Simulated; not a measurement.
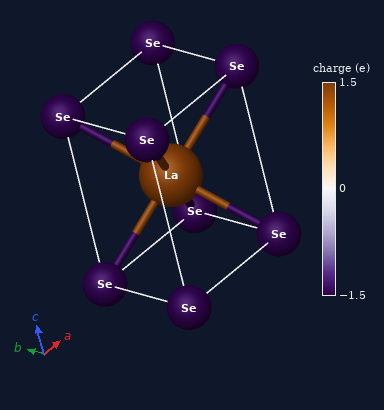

We look at a ball-and-stick model of the crystal slightly off an axis. The wireframe shows the simulation cell. The atoms of this LaSe cell are coloured by their Bader charge.

Run with DFT PBE, scalar-relativistic, plane waves, PAW and these settings: an energy cutoff of 420 eV, k-points on a 10×10×10 grid, Gaussian smearing of 0.05 eV, no spin polarisation.

Q: What charges do the elements carry?

A: Most positive: La; most negative: Se. Charges: about La +1.5 e; Se -1.5 e.

Its origin is a structure type known for this compound. Earlier steps of the study may have refined or changed the cell and positions. An electronic-structure calculation with the program was run on it.

A run of the PBE single point behind this (2 atoms in its input) took 15 s (wall time) on 2 threads of Arm Neoverse N1, with a peak memory of 0.38 GiB. The host was shared, and the program was a development build.
